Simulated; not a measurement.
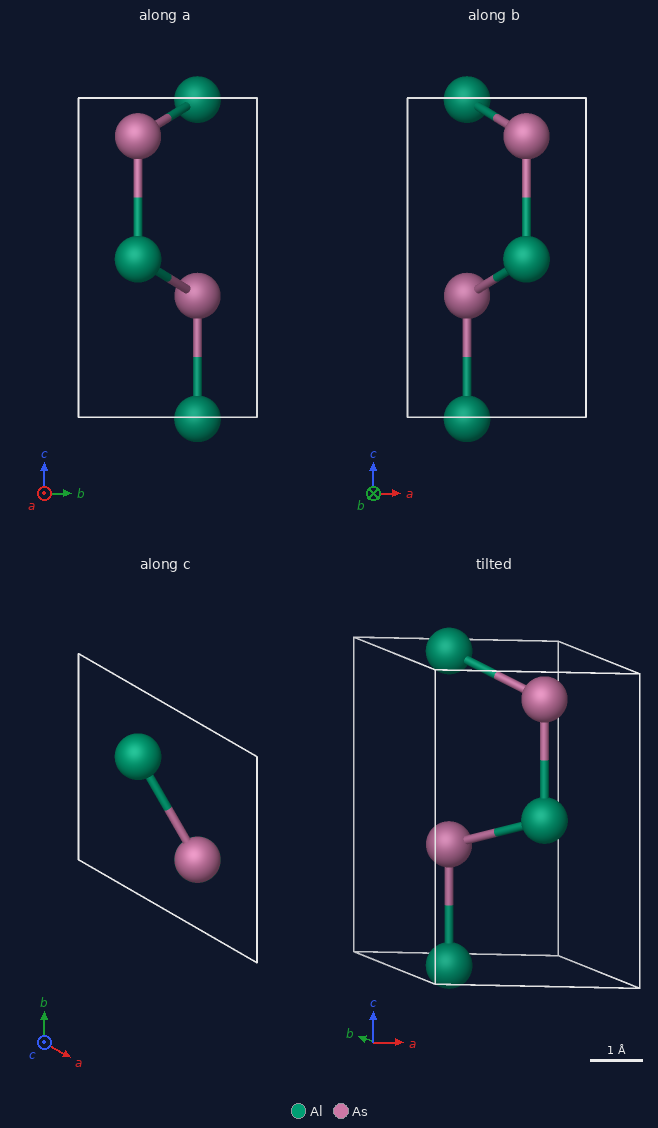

Structure drawing (ball-and-stick), viewed along the a axis, along the b axis, along the c axis and slightly off an axis. The edges of the conventional unit cell are marked.

Lattice parameters: a = 4.0070 Å, b = 4.0070 Å, c = 6.2062 Å, α = 90.000°, β = 90.000°, γ = 120.000°.

Give the atomic positions as a CIF in P1 with every atom of the cell, with free fractional coordinates to two decimals.

Answer.
```cif
data_structure
_symmetry_space_group_name_H-M 'P 1'
_symmetry_Int_Tables_number 1
_cell_length_a 4.0070
_cell_length_b 4.0070
_cell_length_c 6.2062
_cell_angle_alpha 90.000
_cell_angle_beta 90.000
_cell_angle_gamma 120.000
_cell_volume 86.30
loop_
_atom_site_label
_atom_site_type_symbol
_atom_site_fract_x
_atom_site_fract_y
_atom_site_fract_z
_atom_site_occupancy
Al1 Al 0.3333 0.6667 0.99 1
Al2 Al 0.6667 0.3333 0.49 1
As1 As 0.3333 0.6667 0.38 1
As2 As 0.6667 0.3333 0.88 1
```

Starting structure: a structure type filled with these elements by a generator (whether the compound takes this form wasn't checked). The cell was then strained or its atoms displaced on purpose. It was run through an electronic-structure code as a DFT input.

At this level of theory the cell isn't at rest (compressed, at 7 GPa), so its distances can differ from those at equilibrium, the more so the softer the solid.

Timing: the PBE single point behind this (4 atoms in its input) took 3.4 s (wall time) on 4 threads (processor not recorded). The program was a development build.
